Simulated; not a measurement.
# Nudged elastic band, with input and output: TiSi16 (part 3 of 3)

The same run, continued: TiSi16 (defect cell, 17 atoms in the cell); DFT PBE, scalar-relativistic, plane waves, PAW, PAW set soft_1, no spin polarisation; cutoff 420 eV, 2×2×2 k-mesh, Gaussian smearing of 0.02 eV. It belongs to a series of runs on one base structure; here: band between the two ends.

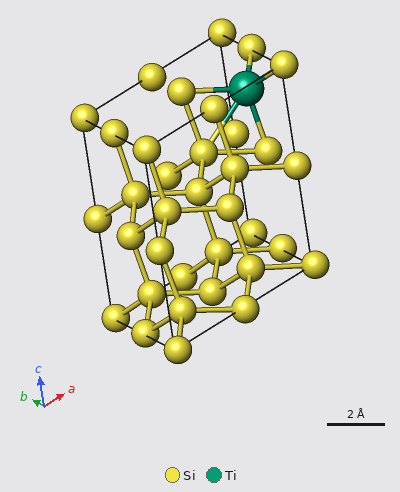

**Figure 1.** The starting structure (ball-and-stick view of the cell of the calculation, seen slightly off an axis). An atom can appear more than once, as a periodic image.

### Output, continued
```
  k-point 1: bands = ["-49.0833", "-25.5466", "-25.4559", "-25.4539", "-4.2084", "-4.1721", "-2.4726", "-2.3256", "-2.3153", "-2.2500", "-2.1005", "-2.0511", "0.2897", "0.4100", "0.5511", "0.5721", "0.6717", "0.8028", "2.7993", "3.0047", "3.2295", "3.2962", "3.3746", "3.4066", "3.4326", "3.6147", "4.4390", "4.4830", "4.6205", "4.6940", "4.7613", "4.9644", "5.8365", "6.0652", "6.1484", "6.4648", "6.7911", "7.6255", "7.9399", "8.2338", "8.2821", "8.3916", "8.4361", "8.5385", "8.8701", "8.9690", "9.0083", "9.6567", "10.2651", "10.6462", "10.6706", "10.7968", "11.1551", "11.3198", "11.5086"]
  k-point 2: bands = ["-49.0833", "-25.5466", "-25.4560", "-25.4539", "-4.2083", "-4.1723", "-2.4740", "-2.3241", "-2.3139", "-2.2514", "-2.1019", "-2.0496", "0.2907", "0.4111", "0.5492", "0.5752", "0.6706", "0.7988", "2.7994", "3.0054", "3.2290", "3.2985", "3.3730", "3.4051", "3.4358", "3.6175", "4.4397", "4.4814", "4.6191", "4.6930", "4.7616", "4.9650", "5.8380", "6.0620", "6.1496", "6.4612", "6.7918", "7.6215", "7.9387", "8.2327", "8.2865", "8.3917", "8.4355", "8.5404", "8.8720", "8.9679", "9.0083", "9.6595", "10.2706", "10.6453", "10.6622", "10.8004", "11.1516", "11.3170", "11.5095"]
  k-point 7: bands = ["-49.0833", "-25.5466", "-25.4559", "-25.4539", "-4.2086", "-4.1717", "-2.4730", "-2.3259", "-2.3161", "-2.2501", "-2.1007", "-2.0503", "0.2892", "0.4075", "0.5425", "0.5768", "0.6766", "0.8092", "2.8012", "3.0049", "3.2276", "3.2945", "3.3742", "3.4061", "3.4309", "3.6135", "4.4365", "4.4813", "4.6093", "4.7054", "4.7628", "4.9628", "5.8394", "6.0640", "6.1460", "6.4712", "6.7911", "7.6252", "7.9385", "8.2377", "8.2867", "8.3772", "8.4321", "8.5581", "8.9063", "8.9282", "9.0081", "9.6557", "10.2674", "10.6466", "10.6701", "10.7941", "11.1648", "11.3131", "11.5163"]
this run last wrote the band of iteration 31 to [file]
--- NEB band (5 images, 31 band iterations, 913 SCF iterations) ---
  forward barrier  = 1.735113 eV
  backward barrier = 1.735059 eV
  lagrangian_above_aufbau_ev (what the smearing adds, to first order; not taken off the barriers): saddle image -0.000262 eV, end points -0.002937 and -0.002884 eV
  climbing image's point = of a kind that is not told: the force calls were inconclusive, a negative curvature could not be distinguished from the path's own, the only one lies far off the path, or fixed occupations may fill a level only in part (lowest curvatures found: -2.60 and -0.10 eV/Å²)
  energies are F+E_penalty+E_count in eV, relative to image 0
  image     s (Å)  Δ vs image 0  max|band force component| (eV/Å)
      0    0.0000      0.000000                                 —
  *   1    1.2677      1.735113                          2.355e-2
      2    2.5210     -0.002076                          2.680e-2
      3    3.7727      1.734299                          2.641e-2
      4    5.0228      0.000054                                 —
  climbing-image geometry (image 1):
  cell:  # Å, volume = 320.2060 Å³
    - [0.0, 5.43, 5.43]
    - [5.43, 0.0, 5.43]
    - [5.43, 5.43, 0.0]
  atoms:
    - { symbol: Si, position: [0.006797460835826568, -0.023447004483728988, 0.012914806155543492] }
    - { symbol: Si, position: [0.1268496473194585, 0.11562883151015182, 0.15288386649952948] }
    - { symbol: Si, position: [-0.03232826523882511, 0.015483025125941446, 0.5134178262201287] }
    - { symbol: Si, position: [0.12651466283795526, 0.11625522309439179, 0.6144904916517184] }
    - { symbol: Si, position: [0.005419463462530083, 0.5153081988160833, 0.014116477434891639] }
    - { symbol: Si, position: [0.16458159911328635, 0.6157185481435241, 0.1148841142480364] }
    - { symbol: Si, position: [0.00579710301849129, 0.5148246931795946, 0.4754526074240885] }
    - { symbol: Si, position: [0.12595377675502145, 0.65482192695418, 0.6144890011091451] }
    - { symbol: Si, position: [0.49649224865899166, -0.0032323026127350496, 0.004973634835336943] }
    - { symbol: Si, position: [0.6362421521817312, 0.11382691710580994, 0.12209002769558497] }
    - { symbol: Si, position: [0.49735483478478204, -0.0031721408627914116, 0.4956906874222595] }
    - { symbol: Si, position: [0.5942824741371706, 0.13407036576517217, 0.6330152639512929] }
    - { symbol: Si, position: [0.5379847770430013, 0.4856038990605598, -0.014961003528765504] }
    - { symbol: Si, position: [0.6362559790649307, 0.622546196562755, 0.12199323498698156] }
    - { symbol: Si, position: [0.49560419065961736, 0.5061809776792678, 0.49619496908205973] }
    - { symbol: Si, position: [0.6353368135293597, 0.6231877462450403, 0.6133965824776443] }
    - { symbol: Ti, position: [0.06620966683667168, 0.3161733112167843, 0.8146341173345245] }
```

### The last band as extended XYZ (Å, eV, eV/Å)
```
17
Lattice="0.0000 5.4300 5.4300 5.4300 0.0000 5.4300 5.4300 5.4300 0.0000" Properties=species:S:1:pos:R:3:forces:R:3 image=0 energy=-12670.21674
Si   -0.1060    0.0763   -0.0196   -0.0001  -0.0031  -0.0011
Si    1.3143    1.4088    1.4002    0.0009   0.0000   0.0011
Si    2.6924    2.7137    0.0242    0.0001  -0.0002  -0.0006
Si    3.9885    4.1062    1.3812   -0.0002   0.0003  -0.0018
Si    2.7343    0.0736    2.8206    0.0000  -0.0020  -0.0008
Si    4.0283    1.4269    4.1142    0.0011   0.0026   0.0011
Si    5.3470    2.7238    2.7996   -0.0003   0.0001  -0.0020
Si    6.7644    4.1048    4.1581    0.0027   0.0013   0.0007
Si   -0.0616    2.7140    2.7783   -0.0012  -0.0011   0.0010
Si    1.2953    4.1064    4.0746   -0.0011   0.0002   0.0000
Si    2.6799    5.4713    2.7657    0.0006   0.0017   0.0019
Si    4.0304    6.7954    4.1162    0.0009  -0.0002  -0.0008
Si    2.7134    2.7235    5.4331    0.0001   0.0010  -0.0016
Si    4.0720    4.1050    6.8502   -0.0004   0.0011   0.0017
Si    5.3806    5.4708    5.4664   -0.0018   0.0013  -0.0010
Si    6.7449    6.7975    6.8310    0.0001  -0.0031   0.0005
Ti    6.7444    4.1241    1.4002   -0.0015   0.0001   0.0018
17
Lattice="0.0000 5.4300 5.4300 5.4300 0.0000 5.4300 5.4300 5.4300 0.0000" Properties=species:S:1:pos:R:3:forces:R:3 image=1 energy=-12668.48163
Si   -0.0572    0.1070   -0.0904   -0.0155   0.0047  -0.0072
Si    1.4580    1.5190    1.3167    0.0018  -0.0001  -0.0133
Si    2.8719    2.6123   -0.0915   -0.0067  -0.0181  -0.0191
Si    3.9679    4.0237    1.3182   -0.0009  -0.0067  -0.0064
Si    2.8748    0.1061    2.8276   -0.0098  -0.0012  -0.0016
Si    3.9672    1.5175    4.2370   -0.0235   0.0064   0.0147
Si    5.3772    2.6132    2.8270   -0.0090   0.0009  -0.0029
Si    6.8924    4.0206    4.2396    0.0011  -0.0134  -0.0030
Si    0.0095    2.7230    2.6784    0.0149   0.0059   0.0016
Si    1.2810    4.1177    4.0729    0.0056   0.0106   0.0048
Si    2.6744    5.3922    2.6834    0.0104  -0.0046  -0.0049
Si    4.1653    6.6642    3.9550    0.0233  -0.0085  -0.0083
Si    2.5556    2.8400    5.5581   -0.0018   0.0187   0.0181
Si    4.0428    4.1173    6.8353    0.0121   0.0110   0.0124
Si    5.4429    5.3855    5.4397    0.0135   0.0019   0.0056
Si    6.7147    6.7806    6.8338    0.0024   0.0038   0.0143
Ti    6.1403    4.7830    2.0763   -0.0181  -0.0114  -0.0049
17
Lattice="0.0000 5.4300 5.4300 5.4300 0.0000 5.4300 5.4300 5.4300 0.0000" Properties=species:S:1:pos:R:3:forces:R:3 image=2 energy=-12670.21882
Si    0.0381    0.0412   -0.0498   -0.0008  -0.0048  -0.0020
Si    1.4204    1.4408    1.2751   -0.0076   0.0138  -0.0127
Si    2.8302    2.7144    0.0097   -0.0268  -0.0002  -0.0126
Si    4.1209    4.0351    1.3244    0.0213   0.0062   0.0054
Si    2.7536   -0.0070    2.7123   -0.0096   0.0069   0.0041
Si    4.0575    1.3743    4.0902   -0.0025   0.0017   0.0019
Si    5.4730    2.6627    2.7603   -0.0062  -0.0049  -0.0056
Si    6.8565    3.9852    4.1609   -0.0052  -0.0169   0.0177
Si    0.0352    2.7672    2.6724    0.0040   0.0013   0.0062
Si    1.3904    4.0765    4.0674    0.0052   0.0019   0.0009
Si    2.7440    5.4340    2.7204    0.0107  -0.0052  -0.0018
Si    4.1215    6.8294    4.1183    0.0239  -0.0109  -0.0115
Si    2.6978    2.7091    5.4218    0.0097   0.0036   0.0099
Si    4.0531    4.0433    6.7589    0.0009   0.0093   0.0097
Si    5.4702    5.3839    5.4846   -0.0016   0.0064   0.0040
Si    6.8240    6.7828    6.7913    0.0034  -0.0004   0.0027
Ti    5.5085    5.4308    2.7218   -0.0187  -0.0078  -0.0161
17
Lattice="0.0000 5.4300 5.4300 5.4300 0.0000 5.4300 5.4300 5.4300 0.0000" Properties=species:S:1:pos:R:3:forces:R:3 image=3 energy=-12668.48244
Si    0.0093    0.0403   -0.0125    0.0114  -0.0061  -0.0074
Si    1.4587    1.4012    1.1946   -0.0016   0.0073  -0.0039
Si    2.8715    2.8072    0.0965   -0.0105   0.0206   0.0204
Si    4.1668    4.1901    1.4736    0.0233   0.0104   0.0112
Si    2.8790   -0.1112    2.6031   -0.0128  -0.0051  -0.0043
Si    4.0419    1.3118    4.0229    0.0103  -0.0172  -0.0153
Si    5.4425    2.7084    2.7567    0.0103  -0.0078  -0.0064
Si    6.8927    3.9113    4.1210   -0.0015  -0.0022   0.0072
Si   -0.0550    2.8121    2.6026   -0.0199   0.0020  -0.0064
Si    1.2823    4.0785    4.0209    0.0023  -0.0068  -0.0126
Si    2.6814    5.4641    2.7487    0.0068   0.0032   0.0028
Si    3.9747    6.8306    4.1185   -0.0067   0.0027   0.0023
Si    2.5506    2.5874    5.2990    0.0008  -0.0177  -0.0188
Si    3.9653    3.9070    6.6197   -0.0219  -0.0158  -0.0083
Si    5.3792    5.3202    5.5323   -0.0119   0.0013  -0.0082
Si    6.7158    6.7420    6.7949   -0.0005  -0.0166  -0.0067
Ti    6.1544    6.0836    3.3701    0.0221   0.0478   0.0544
17
Lattice="0.0000 5.4300 5.4300 5.4300 0.0000 5.4300 5.4300 5.4300 0.0000" Properties=species:S:1:pos:R:3:forces:R:3 image=4 energy=-12670.21669
Si   -0.0566   -0.0575   -0.0064   -0.0003   0.0005   0.0021
Si    1.3170    1.3230    1.2989    0.0020  -0.0037   0.0001
Si    2.6978    2.6969   -0.0051   -0.0015  -0.0005   0.0006
Si    4.0358    4.0349    1.3429    0.0005   0.0012  -0.0004
Si    2.7367   -0.0974    2.6377   -0.0011  -0.0021  -0.0016
Si    4.0771    1.3019    4.0345   -0.0003  -0.0030  -0.0026
Si    5.3852    2.6849    2.6679   -0.0008   0.0017   0.0017
Si    6.7682    3.9922    4.0356    0.0023   0.0018  -0.0048
Si   -0.1033    2.7420    2.6284   -0.0030   0.0027   0.0049
Si    1.2991    4.0756    4.0299   -0.0001   0.0005  -0.0027
Si    2.6843    5.3855    2.6660   -0.0007   0.0016   0.0005
Si    3.9933    6.7708    4.0310   -0.0001  -0.0003  -0.0050
Si    2.7185    2.7175    5.4139   -0.0041   0.0031   0.0036
Si    4.0279    4.0410    6.7114    0.0048  -0.0023  -0.0018
Si    5.3516    5.3509    5.4145   -0.0019   0.0026   0.0009
Si    6.7485    6.7507    6.7704    0.0051  -0.0027   0.0018
Ti    6.7465    6.7526    4.0139   -0.0008  -0.0010   0.0028
```

This output came from the following input.

### The input
```yaml
crystal:
  lattice:
    - [0.0, 5.43, 5.43]
    - [5.43, 0.0, 5.43]
    - [5.43, 5.43, 0.0]
  atoms:
    - { symbol: Si, position: [0.01497397, -0.01858475, -0.00092798] }
    - { symbol: Si, position: [0.13763271, 0.12023203, 0.12180951] }
    - { symbol: Si, position: [0.00419014, 0.00026764, 0.49556997] }
    - { symbol: Si, position: [0.13801286, 0.11635366, 0.6181848] }
    - { symbol: Si, position: [0.01471936, 0.50471976, -0.0011589] }
    - { symbol: Si, position: [0.13930546, 0.61837864, 0.12347516] }
    - { symbol: Si, position: [0.0162441, 0.49934107, 0.48538088] }
    - { symbol: Si, position: [0.13798718, 0.62777843, 0.6179622] }
    - { symbol: Si, position: [0.5114088, 0.00024098, -0.01159436] }
    - { symbol: Si, position: [0.63405059, 0.11634484, 0.12219802] }
    - { symbol: Si, position: [0.51170865, -0.00237666, 0.49590491] }
    - { symbol: Si, position: [0.63362964, 0.12442559, 0.61781971] }
    - { symbol: Si, position: [0.5012189, 0.49935281, 0.00034781] }
    - { symbol: Si, position: [0.63380709, 0.62774355, 0.12217032] }
    - { symbol: Si, position: [0.51165923, 0.49504737, 0.49584721] }
    - { symbol: Si, position: [0.63385632, 0.62415336, 0.61799403] }
    - { symbol: Ti, position: [-0.11234871, 0.37020728, 0.87185253] }
basis:
  ecutwfc: 420.0
kpoints:
  mp_grid: { grid: [2, 2, 2] }
hamiltonian:
  xc: pbe
  pseudopotentials: { kind: paw, paw: { folder: soft_1 } }
scf:
  occupations: { method: gaussian, width: 0.02 }
  lower_state_search: "off"
neb:
  images: 3
  f_tol: 0.03
  initial_path: linear
  max_iterations: 52
  optimiser: lbfgs
  final_atoms:
    - { symbol: Si, position: [-0.00067006, -0.000502, -0.00992549] }
    - { symbol: Si, position: [0.12016046, 0.11905239, 0.12348765] }
    - { symbol: Si, position: [-0.00055024, -0.00038879, 0.4972158] }
    - { symbol: Si, position: [0.12357641, 0.12373813, 0.619496] }
    - { symbol: Si, position: [-0.01808785, 0.50384953, 0.00015362] }
    - { symbol: Si, position: [0.11595857, 0.62703797, 0.12380236] }
    - { symbol: Si, position: [-0.00298769, 0.49431206, 0.49743552] }
    - { symbol: Si, position: [0.11598475, 0.6272144, 0.61922259] }
    - { symbol: Si, position: [0.50402471, -0.01997485, 0.00095276] }
    - { symbol: Si, position: [0.62674574, 0.1154078, 0.12382874] }
    - { symbol: Si, position: [0.49421629, -0.00324526, 0.49759012] }
    - { symbol: Si, position: [0.62692918, 0.11543526, 0.61998803] }
    - { symbol: Si, position: [0.49842428, 0.49860621, 0.00203149] }
    - { symbol: Si, position: [0.61920662, 0.6167873, 0.12499116] }
    - { symbol: Si, position: [0.49851366, 0.49863601, 0.48692261] }
    - { symbol: Si, position: [0.62362296, 0.62322407, 0.61959875] }
    - { symbol: Ti, position: [0.37015768, 0.36904662, 0.87340765] }
  order_check: true
```

Launched with:
```bash
dft run input.yaml --threads 1 --pin off --max-ram 3072MiB --backend cpu --events-out ev --progress --plain --runs-dir out
```

### Key numbers

- outcome: converged
- highest image above the start: 1.735 eV
- highest image above the end: 1.735 eV
- electrons treated: 76
- hardware: 1 thread of Arm Neoverse V2, 24 GiB of memory available, shared host
- wall time: 14 min
- peak memory: 0.82 GiB

### Notes

The k-point mesh may be coarse for a cell of this size, so the results may not be converged.
